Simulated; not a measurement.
## Geometry relaxation, with input and output: Ge

Ge (Im-3m, 1 atom in the cell), computed with DFT, LDA, PAW with the program's default frozen-core files, scalar-relativistic, no spin polarisation.

The structure was built on a prototype by a generator; it need not be a known phase. Its volume is 0.82 times that of the source entry. It belongs to a series of runs on one base structure; here: bcc relaxed under pressure, PAW files. Figures and captions count atoms from 1; the log counts them from 0 in places.

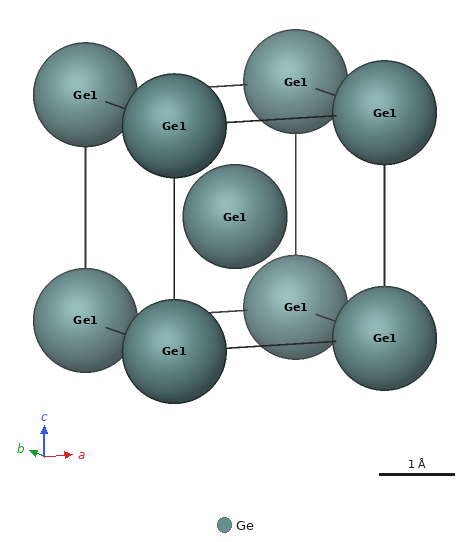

*The starting structure (spheres-only view of the cell 2 times as large as that of the calculation, set on its symmetry axes, seen slightly off an axis; atoms are numbered from 1 in the order of the input).*

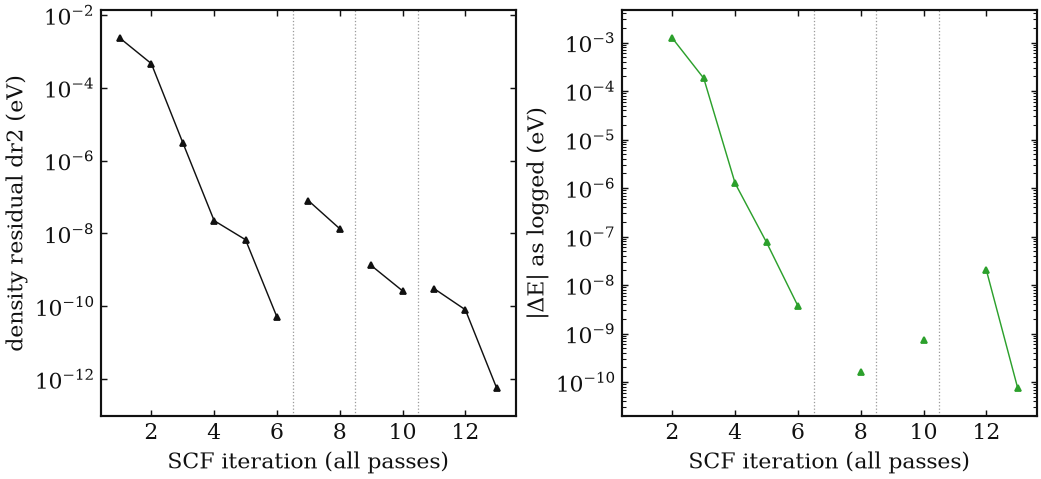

*Convergence of the self-consistent field: density residual dr2 and size of the energy change against the SCF iteration. The dotted lines part the SCF passes of the relaxation: geometry steps, rejected trials and re-solves on a re-selected basis.*

The passes take 6, 2, 2 and 3 iterations.

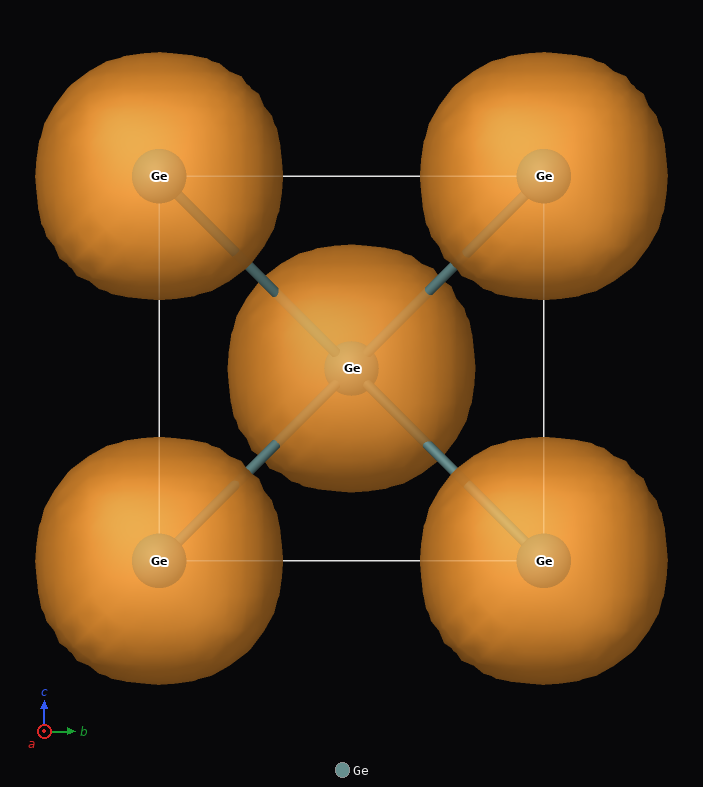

*Isosurface of the valence charge density (pseudo) at 0.4 e/Å³ (orange), seen along the a axis. Sticks mark near contacts. The outline is the cell set on symmetry axes.*

At this value the density breaks into separate islands; it holds about 80 % of the electrons treated as valence (semicore included). It is pinched off along the Ge–Ge (2.67 Å) contacts. On the grid the lowest density along these lines, outside the cores, is 0.32 e/Å³ (Ge–Ge, 2.67 Å). The fields are those of the smooth PAW valence density.

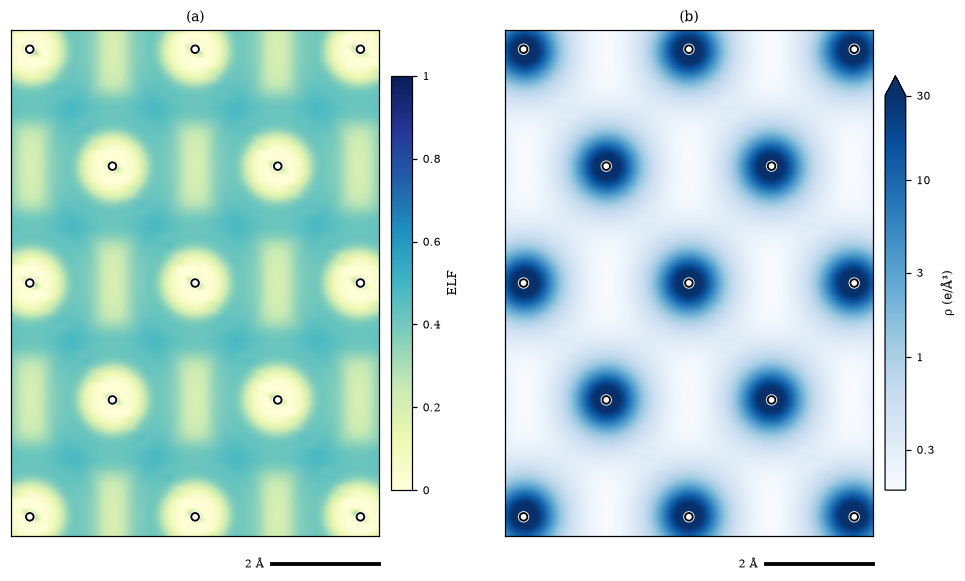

*(a) electron localisation function; (b) valence electron density on the (011̄) plane of the conventional cell. Circles mark the nuclei in the plane (Ge).*

Atoms in the plane: Ge. Ge–Ge (2.67 Å): ρ is about 0.32 e/Å³ halfway; the ELF is about 0.50 at the midpoint, which marks nearly free electrons, as in a simple metal. Away from the nuclei the density in this plane falls to 0.18 e/Å³ at its lowest.

The input that produced these results follows, with the program's output.

## Input file
```yaml
crystal:
  lattice:
    - [-1.5403656259, 1.5403656259, 1.5403656259]
    - [1.5403656259, -1.5403656259, 1.5403656259]
    - [1.5403656259, 1.5403656259, -1.5403656259]
  atoms:
    - { symbol: Ge, position: [0.0, 0.0, 0.0] }
kpoints:
  mp_grid: { grid: [17, 17, 17] }
scf:
  occupations: { method: fermi_dirac, width: 0.05 }
hamiltonian:
  xc: lda
  pseudopotentials: { kind: paw }
output:
  forces: true
  stress: true
  eigenvalues: true
  write_density: true
  write_potential: true
  elf: true
  volumetric_format: npy
relax:
  f_tol: 0.005
  max_steps: 40
  cell: { p_target: 25.0, stress_tol: 0.03 }
```

Launch command:
```bash
dft run input.yaml --threads 1 --pin off --max-ram 3584MiB --backend cpu --events-out ev --progress --plain --runs-dir out
```

## Log
```
Engine: dft, aarch64-unknown-linux-gnu
Pseudopotentials: kind: paw
Pseudopotential: Ge, paw, valence charge 14, recommended cutoff 420 eV (normal), Ge.paw
Functional definition: SPW92
  exchange = slater_x
  correlation = pw_c
Crystal: 1 atoms, lattice volume = 14.619 Å³
Basis set: ecut = 420 eV, 321 PW (Γ)
Bands: 11, of which v1, the nominal top of the filled ones, is band 7 counted from 1 (6 counted from 0)
Symmetry: 48 space group operations
Space group: Im-3m (ITA 229), of the structure as read, at distance tolerance 2.4e-5 Å
k-points: 165 of 4913
Non-local potential: Ge, projectors of the file, l = 0: 2, l = 1: 2, l = 2: 3, l = 3: 1
PAW form: soft (Blöchl's): semilocal exchange-correlation on the pseudo side does not see the compensation charge
PAW frozen core: Ge, regenerated for the run's functional, and the local potential with it (the file was generated under x = pbe(κ = 0.804, μ = 0.2195149727645171), c = pbe(β = 0.06672455060314922))
PAW one-centre angular grid: Ge, 590 points (default); XC on 64 Gauss nodes
Initial density: superposition of atomic densities (neutral atoms: chi_scale 0, normalization atom), corrected by the library's trained network
Initial wavefunctions: pseudopotential atomic-orbital guess
Functional: x = slater, c = lda
SCF iter   1: F=—  HF=-4215.210353 eV  |F-HF|=—  |Δ(HF+E_count)|=         —  Δρ=6.17e-3  dr2=2.32e-3  ethr=1.77e-3  ⟨swp⟩=5.1  Hψ=9855  notcnv=0
preconditioner: auto → none  [insulator: Δε(μ)=0.155 eV  Ē_g=28.911 eV  σ=0.050 eV  W_gap=0.64  n_scr=0 (ndim 8)  ℏωp=36.3 eV  f_vac=0.000  D(μ)=0.18/eV (n_scr^D=0)  ε∞_Penn≈2.6]
SCF iter   2: F=—  HF=-4215.209128 eV  |F-HF|=—  |Δ(HF+E_count)|=   1.23e-3  Δρ=2.67e-3  dr2=4.63e-4  ethr=1.66e-5  ⟨swp⟩=2.2  Hψ=4149  notcnv=0
SCF iter   3: F=—  HF=-4215.208945 eV  |F-HF|=—  |Δ(HF+E_count)|=   1.83e-4  Δρ=2.71e-4  dr2=3.14e-6  ethr=3.31e-6  ⟨swp⟩=1.4  Hψ=1945  notcnv=0
SCF iter   4: F=—  HF=-4215.208944 eV  |F-HF|=—  |Δ(HF+E_count)|=   1.25e-6  Δρ=2.24e-5  dr2=2.25e-8  ethr=2.24e-8  ⟨swp⟩=2.0  Hψ=2753  notcnv=0
iter 5 did not close the SCF: its close was put off for the readings that it lacked (scf_convergence_deferred on its scf_iter line)
SCF iter   5: F=-4215.208944 eV  HF=-4215.208944 eV  |F-HF|=8.63e-9  |Δ(HF+E_count)|=   7.59e-8  Δρ=9.91e-6  dr2=6.72e-9  ethr=1.61e-10  ⟨swp⟩=2.0  Hψ=2942  notcnv=0
SCF iter   6: F=-4215.208944 eV  HF=-4215.208944 eV  |F-HF|=1.82e-11  |Δ(HF+E_count)|=   3.70e-9  Δρ=1.06e-6  dr2=5.07e-11  ethr=4.80e-11  ⟨swp⟩=4.4  Hψ=8438  notcnv=0
SCF 1 converged in 6 iterations: F = -4215.208944 eV  dr2 = 5.07e-11
  greatest PAW one-centre occupation: 0.998 electrons in one spin orbital (limit 2), on the Ge atom at site 0 (counted from 0), in its partial waves of l = 2
relax step   1: F+E_penalty+E_count = -4215.20894385 eV  Δ(F+E_penalty+E_count) = +0.000e0 eV  max|allowed force component| = 0.000e0 eV/Å  Δτ_max = 0.0000 Å  P = +24.869 GPa  Ω = 14.619 Å³  (6 SCF iters, dr2 threshold 1.00e-7 eV, accepted)
Crystal: 1 atoms, lattice volume = 14.603 Å³
Initial density: handed on by an earlier stage of this run
Initial wavefunctions: those handed on with the density
iter 1 solved again at ethr=4.04e-10 eV; its pass at ethr=3.10e-3 eV (dr2=5.66e-8 eV) is discarded
SCF iter   1: F=—  HF=-4215.206453 eV  |F-HF|=—  |Δ(HF+E_count)|=         —  Δρ=3.07e-5  dr2=8.00e-8  ethr=4.04e-10  ⟨swp⟩=2.0  Hψ=13661  notcnv=0
preconditioner: auto → none  [insulator: Δε(μ)=0.153 eV  Ē_g=28.930 eV  σ=0.050 eV  W_gap=0.64  n_scr=0 (ndim 8)  ℏωp=36.4 eV  f_vac=0.000  D(μ)=0.19/eV (n_scr^D=0)  ε∞_Penn≈2.6]
SCF iter   2: F=-4215.206453 eV  HF=-4215.206453 eV  |F-HF|=5.74e-9  |Δ(HF+E_count)|=  1.58e-10  Δρ=1.47e-5  dr2=1.35e-8  ethr=3.06e-10  ⟨swp⟩=4.0  Hψ=8632  notcnv=0
SCF 2 converged in 2 iterations: F = -4215.206453 eV  dr2 = 1.35e-8
relax step   2: F+E_penalty+E_count = -4215.20645290 eV  Δ(F+E_penalty+E_count) = +2.491e-3 eV  max|allowed force component| = 0.000e0 eV/Å  Δτ_max = 0.0000 Å  P = +25.069 GPa  Ω = 14.603 Å³  energy of the carried Pulay correction = +5.126e-6 eV  (2 SCF iters, dr2 threshold 4.28e-8 eV, accepted)
Crystal: 1 atoms, lattice volume = 14.609 Å³
iter 1 solved again at ethr=9.12e-12 eV; its pass at ethr=3.10e-3 eV (dr2=1.28e-9 eV) is discarded
SCF iter   1: F=—  HF=-4215.207311 eV  |F-HF|=—  |Δ(HF+E_count)|=         —  Δρ=5.59e-6  dr2=1.32e-9  ethr=9.12e-12  ⟨swp⟩=3.1  Hψ=14441  notcnv=0
preconditioner: auto → none  [insulator: Δε(μ)=0.154 eV  Ē_g=28.927 eV  σ=0.050 eV  W_gap=0.64  n_scr=0 (ndim 8)  ℏωp=36.4 eV  f_vac=0.000  D(μ)=0.19/eV (n_scr^D=0)  ε∞_Penn≈2.6]
SCF iter   2: F=-4215.207311 eV  HF=-4215.207311 eV  |F-HF|=4.82e-10  |Δ(HF+E_count)|=  7.31e-10  Δρ=2.35e-6  dr2=2.65e-10  ethr=9.12e-12  ⟨swp⟩=5.0  Hψ=6966  notcnv=0
SCF 3 converged in 2 iterations: F = -4215.207311 eV  dr2 = 2.65e-10
relax step   3: F+E_penalty+E_count = -4215.20731142 eV  Δ(F+E_penalty+E_count) = -8.585e-4 eV  max|allowed force component| = 0.000e0 eV/Å  Δτ_max = 0.0000 Å  P = +25.000 GPa  Ω = 14.609 Å³  energy of the carried Pulay correction = +3.363e-6 eV  (2 SCF iters, dr2 threshold 1.18e-8 eV, accepted)
Initial wavefunctions: pseudopotential atomic-orbital guess (no wavefunctions were taken with the density)
iter 1 solved again at ethr=5.18e-8 eV; its pass at ethr=3.10e-3 eV (dr2=7.25e-6 eV) is discarded
SCF iter   1: F=—  HF=-4215.207311 eV  |F-HF|=—  |Δ(HF+E_count)|=         —  Δρ=2.50e-6  dr2=3.07e-10  ethr=5.18e-8  ⟨swp⟩=2.9  Hψ=14453  notcnv=0
eigensolver tolerance schedule: the retry pair's looser diagonalisation over-reported the residual by 23574.58 of it (diagonalisation noise at 0.65 of the residual, at the tolerance the schedule requests for it); recorded, not acted on — ethr = c·dr2/N_el stays at c = 1.0e-1
SCF iter   2: F=—  HF=-4215.207311 eV  |F-HF|=—  |Δ(HF+E_count)|=   2.04e-8  Δρ=1.27e-6  dr2=8.02e-11  ethr=2.20e-12  ⟨swp⟩=2.6  Hψ=3031  notcnv=0
SCF iter   3: F=-4215.207311 eV  HF=-4215.207311 eV  |F-HF|=1.82e-12  |Δ(HF+E_count)|=  7.46e-11  Δρ=1.23e-7  dr2=5.59e-13  ethr=1.00e-12  ⟨swp⟩=3.1  Hψ=6910  notcnv=0
SCF 4 converged in 3 iterations: F = -4215.207311 eV  dr2 = 5.59e-13
relax step   4: F+E_penalty+E_count = -4215.20731111 eV  Δ(F+E_penalty+E_count) = +3.022e-7 eV  max|allowed force component| = 0.000e0 eV/Å  Δτ_max = 0.0000 Å  P = +25.001 GPa  Ω = 14.609 Å³  stress off target by 8.53e-4 GPa  SCF on the basis re-selected at this cell (its energy is not comparable with the rows above)  (3 SCF iters)
basis re-selected at this cell: Δ(F+E_penalty+E_count) = +3.022e-7 eV, ΔP = +0.001 GPa vs the last step (what re-selecting the basis moved, of the pressure what is left beyond the Pulay correction that the steps carried, after the strain that the cell walked since its last selection, with what the two solves' SCF thresholds leave and, on support functions, any second-order correction that the steps lacked; it is no measure of the basis error at this ecutwfc). This SCF's stress stands 8.53e-4 GPa from its target on what of the cell is left free (relax.cell.stress_tol is 3.00e-2 GPa) and its largest allowed force component is 0.00e0 eV/Å (relax.f_tol is 5.00e-3 eV/Å): within both
SCF converged after 3 iterations
Free energy (F): -4215.207311 eV
Harris-Foulkes:  -4215.207311 eV  (|F-HF|=1.82e-12)
Internal energy: -4215.205548 eV  (E = F + TS)
E sigma→0 (E₀):  -4215.206430 eV
Entropy (-TS):   -0.001763 eV (-1.763 meV/atom)
Fermi energy:    15.039069 eV
--- Per-component energies (eV) ---
  E_band       = -62.644743
  E_kinetic    = 115.235636
  E_local      = -1919.340875  (includes V_loc(G=0)·N_el)
  E_nonlocal   = 419.657374
  E_hartree    = 850.737203
  E_xc         = -77.578007
  E_vxc        = -68.093607  (∫ρ·V_xc dr)
  E_paw        = -1938.432111  (= ΣΔE_a)
  E_vpaw       = -311.578011  (= ΣTr[D̂ρ^β])
  E_aug_tail   = 0.000371  (compensation charges beyond the density's cutoff)
  E_ewald      = -1667.393466
  E_core_change = 1.908326  (= ΣΔE_core)
  E_smearing   = -0.001763  (= −TS)
  E_closure    = 0.000000  (closes the sum)
  Σ components = -4215.207311   (vs F -4215.207311, Δ=0.00e0)
--- Forces (eV/Å), atoms counted from 1 ---
  atom   1  Ge     0.00000000    -0.00000000     0.00000000
  max |Σ_I F_I| component: 1.22e-30 eV/Å
--- Stress (GPa, compression-positive) ---
       25.000853       0.000000      -0.000000
        0.000000      25.000853      -0.000000
       -0.000000       0.000000      25.000853
  P = ⅓ Tr σ = 25.0009 GPa (250.009 kbar)
--- Band table (eV; the first three rows and the last of 165) ---
  k-point 0: bands = ["-9.9304", "-9.9304", "-9.9304", "-9.7534", "-9.7534", "-0.4898", "27.0847", "27.0847", "27.0847", "32.0756", "32.0756"]
  k-point 1: bands = ["-9.9327", "-9.9279", "-9.9210", "-9.7558", "-9.7535", "-0.3786", "26.0574", "26.5135", "26.9155", "31.0962", "31.2008"]
  k-point 2: bands = ["-9.9395", "-9.9215", "-9.8939", "-9.7625", "-9.7538", "-0.0446", "23.7096", "25.3497", "26.4337", "29.7966", "29.9477"]
  k-point 164: bands = ["-9.9899", "-9.9878", "-9.6746", "-9.6746", "-9.6735", "13.0889", "14.3860", "14.3860", "15.1749", "19.3751", "19.8346"]
--- Relaxed structure (3 steps of the walk, 3 accepted, 1 SCFs on fresh bases) ---
  F+E_penalty+E_count = -4215.20731111 eV   max|allowed force component| = 0.000e0 eV/Å   (the final SCF, on the basis selected at the relaxed cell)
  cell:  # Å, volume = 14.6090 Å³
    - [-1.53999638047008, 1.53999638047008, 1.53999638047008]
    - [1.53999638047008, -1.53999638047008, 1.53999638047008]
    - [1.53999638047008, 1.53999638047008, -1.53999638047008]
  atoms:
    - { symbol: Ge, position: [0.0, 0.0, 0.0] }
```

## Trajectory as extended XYZ (Å, eV, eV/Å), 4 frames, from step=1 to step=4
```
1
Lattice="-1.5404 1.5404 1.5404 1.5404 -1.5404 1.5404 1.5404 1.5404 -1.5404" Properties=species:S:1:pos:R:3:forces:R:3 step=1 energy=-4215.20894 pressure_GPa=24.87
Ge    0.0000    0.0000    0.0000    0.0000   0.0000   0.0000
1
Lattice="-1.5398 1.5398 1.5398 1.5398 -1.5398 1.5398 1.5398 1.5398 -1.5398" Properties=species:S:1:pos:R:3:forces:R:3 step=2 energy=-4215.20645 pressure_GPa=25.07
Ge    0.0000    0.0000    0.0000    0.0000   0.0000   0.0000
1
Lattice="-1.5400 1.5400 1.5400 1.5400 -1.5400 1.5400 1.5400 1.5400 -1.5400" Properties=species:S:1:pos:R:3:forces:R:3 step=3 energy=-4215.20731 pressure_GPa=25.00
Ge    0.0000    0.0000    0.0000    0.0000   0.0000   0.0000
1
Lattice="-1.5400 1.5400 1.5400 1.5400 -1.5400 1.5400 1.5400 1.5400 -1.5400" Properties=species:S:1:pos:R:3:forces:R:3 step=4 energy=-4215.20731 pressure_GPa=25.00
Ge    0.0000    0.0000    0.0000    0.0000   0.0000   0.0000
```

## Results in brief

- outcome: converged
- space group (tolerance 0.01 Å): Im-3m (229)
- electrons treated: 14
- free energy: −4215.2073 eV
- Fermi energy: 15.039 eV
- pressure: 25.00 GPa
- final volume: 14.61 Å³
- largest force (length of the vector) at the end: under 0.001 eV/Å
- final cell: a = 2.667 Å, b = 2.667 Å, c = 2.667 Å, α = 109.47°, β = 109.47°, γ = 109.47°
- hardware: 1 thread of Arm Neoverse V2, 112 GiB of memory available, shared host
- wall time: 5.6 s
- peak memory: 0.3 GiB

## Remarks

The cell was relaxed to the target pressure of the input; what is minimised is then the enthalpy E + pV.
